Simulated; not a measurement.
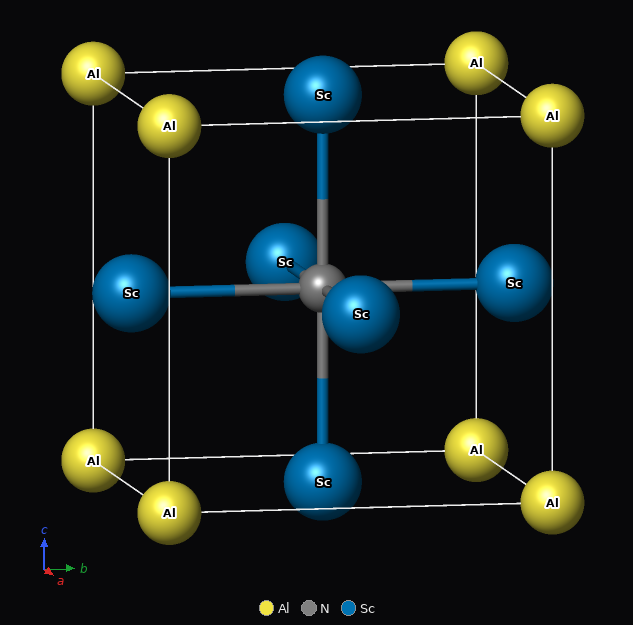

Shown here is a ball-and-stick view of the crystal, taken slightly off an axis. The simulation cell is drawn as a box.

```
CELL_PARAMETERS angstrom
4.31590 0.00000 0.00000
0.00000 4.31590 0.00000
0.00000 0.00000 4.31590
ATOMIC_POSITIONS crystal
Al 0.00000 0.00000 0.00000
N 0.50000 0.50000 0.50000
Sc 0.50000 0.50000 0.00000
Sc 0.00000 0.50000 0.50000
Sc 0.50000 0.00000 0.50000
```

Results below were computed with DFT, PAW plane waves, r2SCAN; the settings were plane waves up to 500 eV, k-point mesh 8×8×8, Fermi-Dirac smearing of 0.1 eV, no spin polarisation.

### What net charge does each kind of atom have (Bader)?

Sc +1.43 e; Al -2.25 e; N -2.04 e.

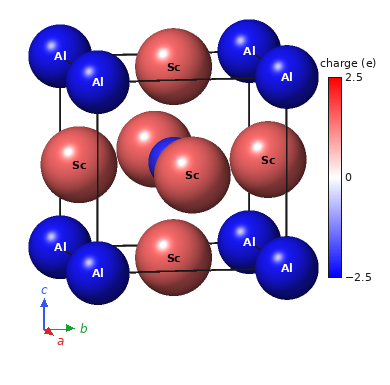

The atoms coloured by those charges.

Where the cell comes from: a generated cell, made by putting these elements into a known structure type (the compound may or may not exist in this form). No relaxation was applied. It went into a calculation with the program.

At this level of theory the cell isn't at rest (compressed, at 8 GPa), so its distances can differ from those at equilibrium, the more so the softer the solid.

The run behind this (5 atoms in its input) needed 45 s of wall time on one thread (processor not recorded). The program was a development build.
